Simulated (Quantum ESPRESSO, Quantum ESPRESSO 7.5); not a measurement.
# RuAl(110): a series in the number of layers

Aim: how the results for RuAl(110) change with the number of layers.

Calculated with Quantum ESPRESSO 7.5; plane-wave DFT, PBE, GBRV ultrasoft pseudopotentials.

The structure was built from a prototype and need not be the compound's stable phase.

## Step 1: The structure

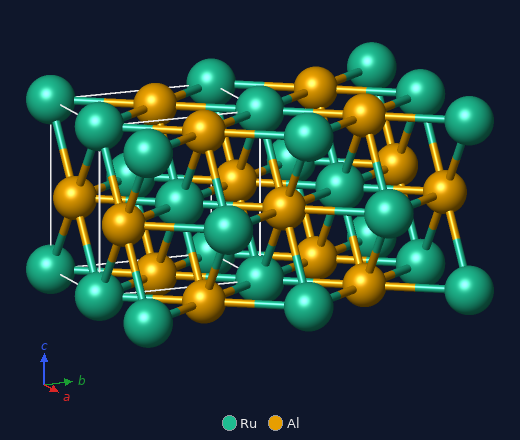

The cell as given, from the side, with the c axis up (ruthenium teal, aluminium orange). 2×2×1 cells are drawn. Some periodic images of atoms are drawn too.

Coordinates:

```cif
data_structure
_symmetry_space_group_name_H-M 'Pm-3m'
_symmetry_Int_Tables_number 221
_cell_length_a 2.9900
_cell_length_b 2.9900
_cell_length_c 2.9900
_cell_angle_alpha 90.000
_cell_angle_beta 90.000
_cell_angle_gamma 90.000
_cell_volume 26.73
loop_
_atom_site_label
_atom_site_type_symbol
_atom_site_symmetry_multiplicity
_atom_site_Wyckoff_symbol
_atom_site_fract_x
_atom_site_fract_y
_atom_site_fract_z
_atom_site_occupancy
Ru1 Ru 1 a 0.00000 0.00000 0.00000 1
Al1 Al 1 b 0.50000 0.50000 0.50000 1
```

Set-up: Symmetric 1×1 slabs with 16 Å of vacuum in the starting cell; the two outer layers of each face relax in a periodic cell and the inner ones are held; a run under open boundaries (ESM, bc1) then gives the work function. Cold smearing of 0.02 Ry, one mesh for all thicknesses. The slabs take the lattice constants of the bulk relaxed by the same program.

Members 5, 6 and 7 took the same steps and show in the table alone.

## Step 2: Variable-cell relaxation of the reference

The bulk crystal is relaxed in cell and atoms; the members are built on its lattice constants.

ref.vc.in

```
&control
  prefix = 'ref.vc'
  outdir = './out'
  pseudo_dir = './pseudo'
  nstep = 40
  forc_conv_thr = 0.0003
  calculation = 'vc-relax'
/
&system
  ibrav = 0
  nat = 4
  ntyp = 2
  ecutwfc = 50
  ecutrho = 250
  occupations = 'smearing'
  smearing = 'mv'
  degauss = 0.02
/
&electrons
  conv_thr = 1e-09
  mixing_beta = 0.4
  electron_maxstep = 120
/
&ions
/
&cell
  press_conv_thr = 0.3
/
ATOMIC_SPECIES
  Ru  101.0700  ru_pbe_v1.2.uspp.F.UPF
  Al  26.9815  al_pbe_v1.uspp.F.UPF
CELL_PARAMETERS angstrom
  2.99000000000000 0.00000000000000 0.00000000000000
  0.00000000000000 4.22849855149556 0.00000000000000
  0.00000000000000 0.00000000000000 4.22849855149556
ATOMIC_POSITIONS crystal
  Ru  0.000000000000 0.000000000000 0.000000000000
  Al  0.500000000000 0.500000000000 0.000000000000
  Ru  0.000000000000 0.500000000000 0.500000000000
  Al  0.500000000000 0.000000000000 0.500000000000
K_POINTS automatic
  14 10 10 0 0 0
```

Started as:

```sh
$ OMP_NUM_THREADS=1 mpirun -n 8 pw.x -nk 8 -in ref.vc.in > ref.vc.out
```

Output:

```text
Program PWSCF v.7.5 starts
[citation notice left out]

     Parallel version (MPI & OpenMP), running on       8 processor cores
     Number of MPI processes:                 8
     Threads/MPI process:                     1

     MPI processes distributed on     1 nodes
[...]
Current dimensions of program PWSCF are:
     Max number of different atomic species (ntypx) = 10
     Max number of k-points (npk) =  40000
     Max angular momentum in pseudopotentials (lmaxx) =  4
     Found identity + (  0.0000 -0.5000 -0.5000) symmetry
     This is a supercell, fractional translations are disabled
     Message from routine setup:
     using ibrav=0 with symmetry is DISCOURAGED, use correct ibrav instead

     K-points division:     npool     =       8
     Subspace diagonalization in iterative solution of the eigenvalue problem:
     a serial algorithm will be used

     G-vector sticks info
     --------------------
     sticks:   dense  smooth     PW     G-vecs:    dense   smooth      PW
     Sum         901     715    225                24085    17205    2911

     Using Slab Decomposition

     bravais-lattice index     =            0
     lattice parameter (alat)  =       5.6503  a.u.
     unit-cell volume          =     360.7781 (a.u.)^3
     number of atoms/cell      =            4
     number of atomic types    =            2
     number of electrons       =        38.00
     number of Kohn-Sham states=           23
     kinetic-energy cutoff     =      50.0000  Ry
     charge density cutoff     =     250.0000  Ry
     scf convergence threshold =      1.0E-09
     mixing beta               =       0.4000
     number of iterations used =            8  plain     mixing
     energy convergence thresh.=      1.0E-04
     force convergence thresh. =      3.0E-04
     press convergence thresh. =      3.0E-01
     Exchange-correlation= SLA  PW   PBE  PBE
                           (   1   4   3   4   0   0   0)
     nstep                     =           40

     celldm(1)=   5.650281  celldm(2)=   0.000000  celldm(3)=   0.000000
     celldm(4)=   0.000000  celldm(5)=   0.000000  celldm(6)=   0.000000

     crystal axes: (cart. coord. in units of alat)
               a(1) = (   1.000000   0.000000   0.000000 )
               a(2) = (   0.000000   1.414214   0.000000 )
               a(3) = (   0.000000   0.000000   1.414214 )

     reciprocal axes: (cart. coord. in units 2 pi/alat)
               b(1) = (  1.000000  0.000000  0.000000 )
               b(2) = (  0.000000  0.707107  0.000000 )
               b(3) = (  0.000000  0.000000  0.707107 )

     PseudoPot. # 1 for Ru read from file:
     ./pseudo/ru_pbe_v1.2.uspp.F.UPF
     Pseudo is Ultrasoft + core correction, Zval = 16.0
     Generated by new atomic code, or converted to UPF format
     Using radial grid of  967 points,  6 beta functions with:
                l(1) =   0
                l(2) =   0
                l(3) =   1
                l(4) =   1
                l(5) =   2
                l(6) =   2
     Q(r) pseudized with  8 coefficients,  rinner =    1.300   1.300   1.300
                                                       1.300   1.300

     PseudoPot. # 2 for Al read from file:
     ./pseudo/al_pbe_v1.uspp.F.UPF
     Pseudo is Ultrasoft + core correction, Zval =  3.0
     Generated by new atomic code, or converted to UPF format
     Using radial grid of  893 points,  3 beta functions with:
                l(1) =   0
                l(2) =   1
                l(3) =   2
     Q(r) pseudized with  8 coefficients,  rinner =    0.900   0.900   0.900
                                                       0.900   0.900

     atomic species   valence    mass     pseudopotential
     Ru               16.00   101.07000     Ru( 1.00)
     Al                3.00    26.98150     Al( 1.00)

     16 Sym. Ops., with inversion, found

   Cartesian axes

     site n.     atom                  positions (alat units)
         1        Ru     tau(   1) = (   0.0000000   0.0000000   0.0000000  )
         2        Al     tau(   2) = (   0.5000000   0.7071068   0.0000000  )
         3        Ru     tau(   3) = (   0.0000000   0.7071068   0.7071068  )
         4        Al     tau(   4) = (   0.5000000   0.0000000   0.7071068  )

     number of k points=   168  Marzari-Vanderbilt smearing, width (Ry)=  0.0200

     Number of k-points >= 100: set verbosity='high' to print them.

     Dense  grid:    24085 G-vectors     FFT dimensions: (  30,  45,  45)

     Smooth grid:    17205 G-vectors     FFT dimensions: (  25,  36,  36)

     Estimated max dynamical RAM per process >      47.75 MB

     Estimated total dynamical RAM >     340.80 MB

     Initial potential from superposition of free atoms

     starting charge      35.9950, renormalised to      38.0000

     negative rho (up, down):  1.544E-01 0.000E+00
     Starting wfcs are   34 randomized atomic wfcs

     total cpu time spent up to now is        1.1 secs

     per-process dynamical memory:    43.3 Mb

     Self-consistent Calculation

     iteration #  1     ecut=    50.00 Ry     beta= 0.40
     Davidson diagonalization with overlap
     ethr =  1.00E-02,  avg # of iterations =  2.5

     negative rho (up, down):  1.545E-01 0.000E+00

     total cpu time spent up to now is        2.2 secs

     total energy              =    -400.85597907 Ry
     estimated scf accuracy    <       4.20142294 Ry

     iteration #  2     ecut=    50.00 Ry     beta= 0.40
[...]
negative rho (up, down):  1.527E-01 0.000E+00

[...]
total energy              =    -401.96996799 Ry
     estimated scf accuracy    <       0.90232216 Ry

     iteration #  3     ecut=    50.00 Ry     beta= 0.40
[...]
negative rho (up, down):  1.511E-01 0.000E+00

[...]
total energy              =    -402.11358522 Ry
     estimated scf accuracy    <       0.01880320 Ry

     iteration #  4     ecut=    50.00 Ry     beta= 0.40
[...]
negative rho (up, down):  1.516E-01 0.000E+00

[...]
total energy              =    -402.11654550 Ry
     estimated scf accuracy    <       0.00315600 Ry

     iteration #  5     ecut=    50.00 Ry     beta= 0.40
[...]
negative rho (up, down):  1.515E-01 0.000E+00

[...]
total energy              =    -402.11699223 Ry
     estimated scf accuracy    <       0.00081879 Ry

     iteration #  6     ecut=    50.00 Ry     beta= 0.40
[...]
Energy error            =      4.5E-04 Ry
     Gradient error          =      0.0E+00 Ry/Bohr
     Cell gradient error     =      2.1E+00 kbar

     number of scf cycles    =   2
     number of bfgs steps    =   1

     enthalpy           old  =    -402.1169665962 Ry
     enthalpy           new  =    -402.1174196447 Ry

     CASE: enthalpy          _new < enthalpy          _old

     new trust radius        =       0.0012895450 bohr
     new conv_thr            =            1.0E-11 Ry

     new unit-cell volume =    365.61815 a.u.^3 (    54.17902 Ang^3 )
     density =      7.84933 g/cm^3

CELL_PARAMETERS (angstrom)
   3.003842725   0.000000000   0.000000000
   0.000000000   4.246948350   0.000000000
   0.000000000   0.000000000   4.246948350

ATOMIC_POSITIONS (crystal)
Ru               0.0000000000        0.0000000000        0.0000000000
Al               0.5000000000        0.5000000000        0.0000000000
Ru               0.0000000000        0.5000000000        0.5000000000
Al               0.5000000000        0.0000000000        0.5000000000

[...]
NEW-OLD atomic charge density approx. for the potential
     New effective cutoffs (rho, wfc):  247.62   49.56

     negative rho (up, down):  1.501E-01 0.000E+00

     total cpu time spent up to now is       23.1 secs

     per-process dynamical memory:    60.0 Mb

     Self-consistent Calculation

     iteration #  1     ecut=    50.00 Ry     beta= 0.40
     Davidson diagonalization with overlap
     ethr =  1.00E-06,  avg # of iterations =  2.0

     Threshold (ethr) on eigenvalues was too large:
     Diagonalizing with lowered threshold

     Davidson diagonalization with overlap
     ethr =  7.86E-10,  avg # of iterations =  4.0

     negative rho (up, down):  1.501E-01 0.000E+00

     total cpu time spent up to now is       25.5 secs

     total energy              =    -402.11742166 Ry
     estimated scf accuracy    <       0.00000064 Ry

[...]
iteration #  7     ecut=    50.00 Ry     beta= 0.40
[...]
negative rho (up, down):  1.501E-01 0.000E+00

[...]
End of self-consistent calculation

     Number of k-points >= 100: set verbosity='high' to print the bands.

     the Fermi energy is    15.9872 ev

!    total energy              =    -402.11742186 Ry
     estimated scf accuracy    <          7.3E-12 Ry
     smearing contrib. (-TS)   =       0.00139802 Ry
     internal energy E=F+TS    =    -402.11881988 Ry

     The total energy is F=E-TS. E is the sum of the following terms:
     one-electron contribution =    -140.30984595 Ry
     hartree contribution      =      91.12078363 Ry
     xc contribution           =     -60.83955207 Ry
     ewald contribution        =    -292.09020550 Ry

     convergence has been achieved in   7 iterations

     negative rho (up, down):  1.501E-01 0.000E+00

     Forces acting on atoms (cartesian axes, Ry/au):

     atom    1 type  1   force =     0.00000000    0.00000000    0.00000000
     atom    2 type  2   force =     0.00000000    0.00000000    0.00000000
     atom    3 type  1   force =     0.00000000    0.00000000    0.00000000
     atom    4 type  2   force =     0.00000000    0.00000000    0.00000000

     Total force =     0.000000     Total SCF correction =     0.000000

     Computing stress (Cartesian axis) and pressure

     negative rho (up, down):  1.501E-01 0.000E+00
          total   stress  (Ry/bohr**3)                   (kbar)     P=       -0.00
   0.00000207   0.00000000   0.00000000            0.30        0.00        0.00
   0.00000000  -0.00000107   0.00000000            0.00       -0.16        0.00
   0.00000000   0.00000000  -0.00000107            0.00        0.00       -0.16

     Energy error            =      2.2E-06 Ry
     Gradient error          =      0.0E+00 Ry/Bohr
     Cell gradient error     =      3.0E-01 kbar

     number of scf cycles    =   3
     number of bfgs steps    =   2

     enthalpy           old  =    -402.1174196447 Ry
     enthalpy           new  =    -402.1174218581 Ry

     CASE: enthalpy          _new < enthalpy          _old

     new trust radius        =       0.0001914754 bohr
     new conv_thr            =            1.0E-11 Ry

     new unit-cell volume =    365.61340 a.u.^3 (    54.17832 Ang^3 )
     density =      7.84943 g/cm^3

CELL_PARAMETERS (angstrom)
   3.003993125   0.000000000   0.000000000
   0.000000000   4.246814422   0.000000000
   0.000000000   0.000000000   4.246814422

ATOMIC_POSITIONS (crystal)
Ru               0.0000000000        0.0000000000        0.0000000000
Al               0.5000000000        0.5000000000        0.0000000000
Ru               0.0000000000        0.5000000000        0.5000000000
Al               0.5000000000        0.0000000000        0.5000000000

[...]
NEW-OLD atomic charge density approx. for the potential
     New effective cutoffs (rho, wfc):  247.64   49.57

     negative rho (up, down):  1.501E-01 0.000E+00

     total cpu time spent up to now is       32.2 secs

     per-process dynamical memory:    60.0 Mb

[...]
!    total energy              =    -402.11742191 Ry
[...]
Total force =     0.000000     Total SCF correction =     0.000000
[...]
Self-consistent Calculation

     iteration #  1     ecut=    50.00 Ry     beta= 0.40
     Davidson diagonalization with overlap
     c_bands:  1 eigenvalues not converged
     c_bands:  1 eigenvalues not converged
     c_bands:  1 eigenvalues not converged
     ethr =  1.00E-06,  avg # of iterations = 13.5

     negative rho (up, down):  1.558E-01 0.000E+00

     total cpu time spent up to now is       43.6 secs

     total energy              =    -400.60688057 Ry
     estimated scf accuracy    <       4.67206017 Ry

[...]
iteration # 16     ecut=    50.00 Ry     beta= 0.40
[...]
negative rho (up, down):  1.501E-01 0.000E+00

[...]
End of self-consistent calculation

     Number of k-points >= 100: set verbosity='high' to print the bands.

     the Fermi energy is    15.9874 ev

!    total energy              =    -402.11742948 Ry
     estimated scf accuracy    <          3.4E-12 Ry
     smearing contrib. (-TS)   =       0.00139803 Ry
     internal energy E=F+TS    =    -402.11882752 Ry

     The total energy is F=E-TS. E is the sum of the following terms:
     one-electron contribution =    -140.30784204 Ry
     hartree contribution      =      91.12007534 Ry
     xc contribution           =     -60.83959222 Ry
     ewald contribution        =    -292.09146860 Ry

     convergence has been achieved in  16 iterations

     negative rho (up, down):  1.501E-01 0.000E+00

     Forces acting on atoms (cartesian axes, Ry/au):

     atom    1 type  1   force =     0.00000000    0.00000000    0.00000000
     atom    2 type  2   force =     0.00000000    0.00000000    0.00000000
     atom    3 type  1   force =     0.00000000    0.00000000    0.00000000
     atom    4 type  2   force =     0.00000000    0.00000000    0.00000000

     Total force =     0.000000     Total SCF correction =     0.000000

     Computing stress (Cartesian axis) and pressure

     negative rho (up, down):  1.501E-01 0.000E+00
          total   stress  (Ry/bohr**3)                   (kbar)     P=        0.02
   0.00000160   0.00000000   0.00000000            0.24        0.00        0.00
   0.00000000  -0.00000060   0.00000000            0.00       -0.09        0.00
   0.00000000   0.00000000  -0.00000060            0.00        0.00       -0.09

[...]
=------------------------------------------------------------------------------=
   JOB DONE.
=------------------------------------------------------------------------------=
```

Wall time 62 s (8 MPI ranks of Arm Neoverse V2, shared host); peak memory 0.68 GiB; 8.3 min of CPU time.

Relaxation path:

```tsv
step	energy less that of the first step (eV)	largest force (eV/Å)	volume (Å³)
1	0.0000	0.0000	53.46
2	-0.0062	0.0000	54.23
3	-0.0062	0.0000	54.18
4	-0.0062	0.0000	54.18
5	-0.0063	0.0000	54.18
```

```tsv
cell as run	before	after	change
a (Å)	2.990	3.004	+0.5 %
b (Å)	4.228	4.247	+0.4 %
c (Å)	4.228	4.247	+0.4 %
volume (Å³/atom)	13.37	13.54	+1.3 %
```

The relaxed structure:

```cif
data_structure
_symmetry_space_group_name_H-M 'P 1'
_symmetry_Int_Tables_number 1
_cell_length_a 3.0040
_cell_length_b 4.2468
_cell_length_c 4.2468
_cell_angle_alpha 90.000
_cell_angle_beta 90.000
_cell_angle_gamma 90.000
_cell_volume 54.18
loop_
_atom_site_label
_atom_site_type_symbol
_atom_site_fract_x
_atom_site_fract_y
_atom_site_fract_z
_atom_site_occupancy
Ru1 Ru 0.00000 0.00000 0.00000 1
Al2 Al 0.50000 0.50000 0.00000 1
Ru3 Ru 0.00000 0.50000 0.50000 1
Al4 Al 0.50000 0.00000 0.50000 1
```

 The last row is no step: it is a fresh SCF in the final cell with a new plane-wave basis, -0 meV from the row before.

Read from the output:

```
free energy  : -5471.0863 eV
Fermi energy : 15.99 eV
```

(Part 1 of 7 ends here.)

[Logs are printed without paths, hosts, clocks, repeated set-up lines and the standing remarks that a program may print on its own settings, such as how far it seeks lower states.]

[Hosts, paths, dates, database ids (printed as entryN), source tags and the programs' standing remarks are cut or masked in the printed files.]

[Maps of the electrostatic potential energy from the unnamed code leave out the sawtooth potential of an applied field or a dipole correction, so their vacuum need not be flat; planar profiles and work functions include it.]
